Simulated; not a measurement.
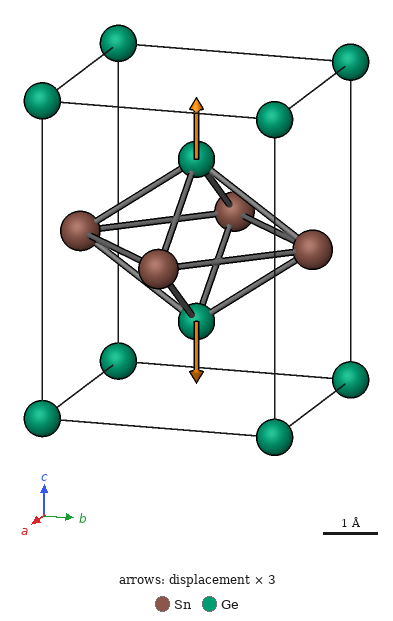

This is a relaxation of a crystal of Sn$_{2}$Ge$_{3}$ (a generated structure, set up in P4/mmm) (coarse preliminary run). The starting structure is drawn; orange arrows show the displacements (the part carried along by the change of the cell is left out), 3 times their true length.

A ball-and-stick model of the cell of the calculation, seen slightly off an axis.

These are results of DFT PBE, scalar-relativistic, plane waves, PAW, not measurements.

The input:
```yaml
crystal:
  lattice:
    - [4.58865549, 0.0, 0.0]
    - [0.0, 4.58865549, 0.0]
    - [0.0, 0.0, 6.1565575]
  atoms:
    - { symbol: Sn, position: [0.0, 0.5, 0.5] }
    - { symbol: Sn, position: [0.5, 0.0, 0.5] }
    - { symbol: Ge, position: [0.5, 0.5, 0.75525167] }
    - { symbol: Ge, position: [0.5, 0.5, 0.24474833] }
    - { symbol: Ge, position: [0.0, 0.0, 0.0] }
basis:
  ecutwfc: 420
kpoints:
  mp_grid: { grid: [4, 4, 4] }
hamiltonian:
  xc: pbe
scf:
  occupations: { method: gaussian, width: 0.1 }
  lower_state_search: "off"
output:
  forces: true
  stress: true
  eigenvalues: true
relax:
  adjacent_minimum: "off"
  f_tol: 0.04
  max_steps: 70
  cell: { stress_tol: 0.4 }
```

Launched with:
```bash
dft run input.yaml --threads 1 --pin off --max-ram 2560MiB --backend cpu --events-out ev --progress --plain --runs-dir out
```

Atoms of which element are displaced furthest, and by how much?

Answer. Germanium: up to 0.41 Å, against 0.00 Å for tin.

Describe the change and its energy.

Answer. The largest moves relative to the cell, 0.41 Å, are those of Ge3 and Ge4. Ge3 goes along +c. Sn stays in place. The volume changes by −3.2 %, with a = b 4.589 → 4.320 Å (−5.9 %), c 6.157 → 6.724 Å (+9.2 %). Some distances before and after: Ge3–Ge4 3.014 → 2.480 Å, Sn1–Ge3 2.781 → 3.028 Å, Sn1–Sn2 3.245 → 3.055 Å. Among the angles between lasting bonds that change: Sn1–Ge3–Sn1 111.2° → 91.0°, Sn1–Ge3–Sn2 71.4° → 60.6°. The space group stays P4/mmm (No. 123). Over 6 accepted moves (8 points after the start) the energy falls by 234 meV per atom. Largest force component: 2.9 eV/Å at the start, 0.0061 eV/Å at the end. Pressure: 2.96 GPa at the start and −0.13 GPa at the end. The line search rejected the trial step at point 6 of the run, counted from 0. The SCF was repeated once at an unchanged geometry on a basis and grid sized afresh for the cell, which shifted the energy by 0.2 meV per atom at most.

Time and hardware: the PBE cell relaxation behind this (5 atoms in its input) needed 71 s of wall time on one thread of Arm Neoverse V1, with a peak memory of 0.41 GiB. The host was shared, so the time is rough. The program was a development build.
